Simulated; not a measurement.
System: MoSe.

The calculation's input:

```
crystal:
  lattice:
    - [0.0, 2.7209018999, 2.7209018999]
    - [2.7209018999, 0.0, 2.7209018999]
    - [2.7209018999, 2.7209018999, 0.0]
  atoms:
    - { symbol: Mo, position: [0.0, 0.0, 0.0], spin: 3.5 }
    - { symbol: Se, position: [0.5, 0.5, 0.5] }
basis:
  ecutwfc: 420
kpoints:
  mp_grid: { grid: [14, 14, 14] }
hamiltonian:
  xc: pbesol
scf:
  occupations: { method: gaussian, width: 0.1 }
  lower_state_search: "off"
output:
  forces: true
  stress: true
  eigenvalues: true
  populations: true
  write_density: true
  write_potential: true
  elf: true
  volumetric_format: npy
magnetization:
  spin_polarized: true
```

Run with:

```sh
dft run input.yaml --threads 1 --pin off --max-ram 2560MiB --backend cpu --events-out ev --progress --plain --runs-dir out
```

Below, planes, directions and counts refer to the conventional cell (a = 5.44 Å, b = 5.44 Å, c = 5.44 Å, α = 90.00°, β = 90.00°, γ = 90.00°).

Space group Fm-3m; started from the rock salt prototype, which need not be the ambient phase; computed pressure about −10 GPa in this cell; spin-polarised.

The calculation used DFT PBEsol, scalar-relativistic, plane waves, PAW.

What can the converged valence pseudo-density, electron localisation function and spin density tell about the bonding?

Answer. Mo–Se (2.72 Å): the density is about 0.33 e/Å³ at the midpoint; the ELF is about 0.35 at the midpoint.
The largest spin moments sit on Mo: +2.1 μB (×4) in one cell of 8 atoms: parallel main moments, as they must be, since the calculation's own cell holds one magnetic site. The cell of the calculation (2 atoms) carries 2.7 μB of net spin moment.

Metal or insulator at this level of theory?

Answer. It has no gap at the Fermi level in this calculation; for some compounds with open d or f shells that is a failure of the functional, or of the magnetic order tried, and not a property.

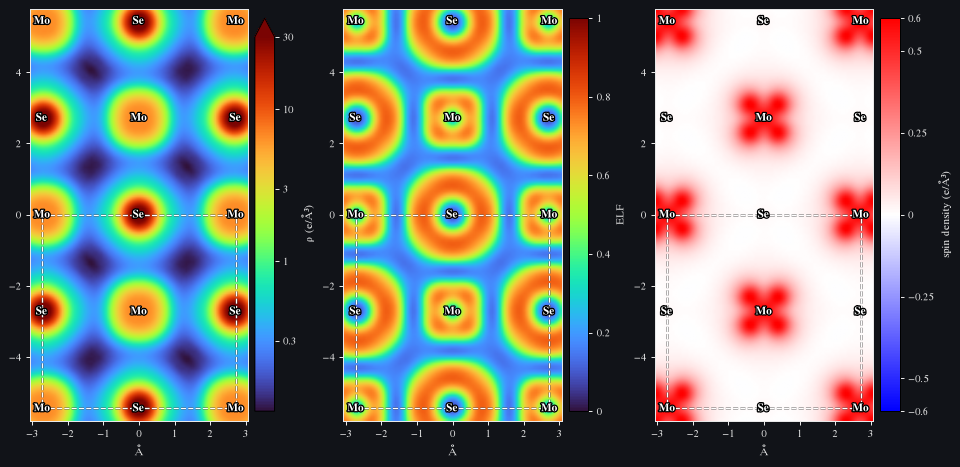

Computed valence pseudo-density, electron localisation function and spin density on the (100) plane of the conventional cell, in this order. 

Timing: the PBEsol single point behind this (2 atoms in its input) took 20 s of wall time on one thread of Intel Xeon at 2.5 GHz (Skylake/Cascade Lake), with a peak memory of 0.45 GiB. The host was shared, and the program was a development build.
